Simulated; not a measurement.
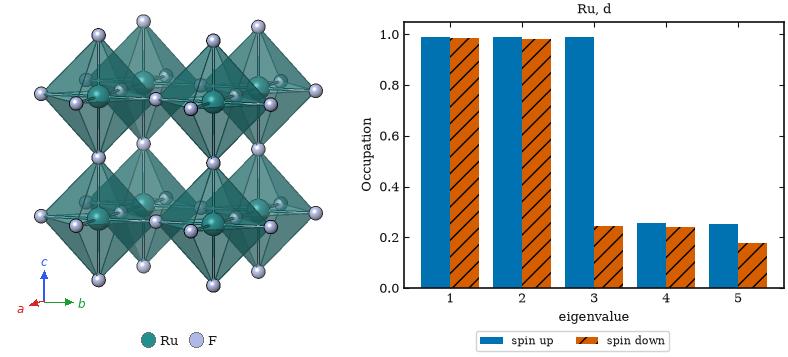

Eigenvalues of the local occupation matrix of the d shell (Löwdin-orthogonalised atomic projectors). The structure is drawn too.

System: RuF3, space group Pm-3m (No. 221), 8 atoms in the cell.

Space group Pm-3m (No. 221). a = 4.038 Å, b = 4.038 Å, c = 4.038 Å, α = 90.00°, β = 90.00°, γ = 90.00°
```json
{"atom": "Ru", "site": "1a", "symmetry": "m-3m", "x": "0.0000", "y": "0.0000", "z": "0.0000"}
{"atom": "F", "site": "3d", "symmetry": "4/mm.m", "x": "0.5000", "y": "0.0000", "z": "0.0000"}
```

Method: DFT with PBE, PAW plane waves, Ueff = 3.37 eV on Ru d, spin-polarised, 5×5×5 k mesh.

What configuration do these occupations show?

Counting eigenvalues over 0.6 as filled, Ru has 5 filled d states (d⁵), 3 up and 2 down, low spin; the eigenvalues sum to 6.1. The small eigenvalues come from mixing with neighbours' orbitals.

The structure was built from a prototype or by substitution, so it need not be a known phase.

The run behind this (8 atoms in its input) took 3.5 min (wall time) on one thread (processor not recorded). The program was a development build.
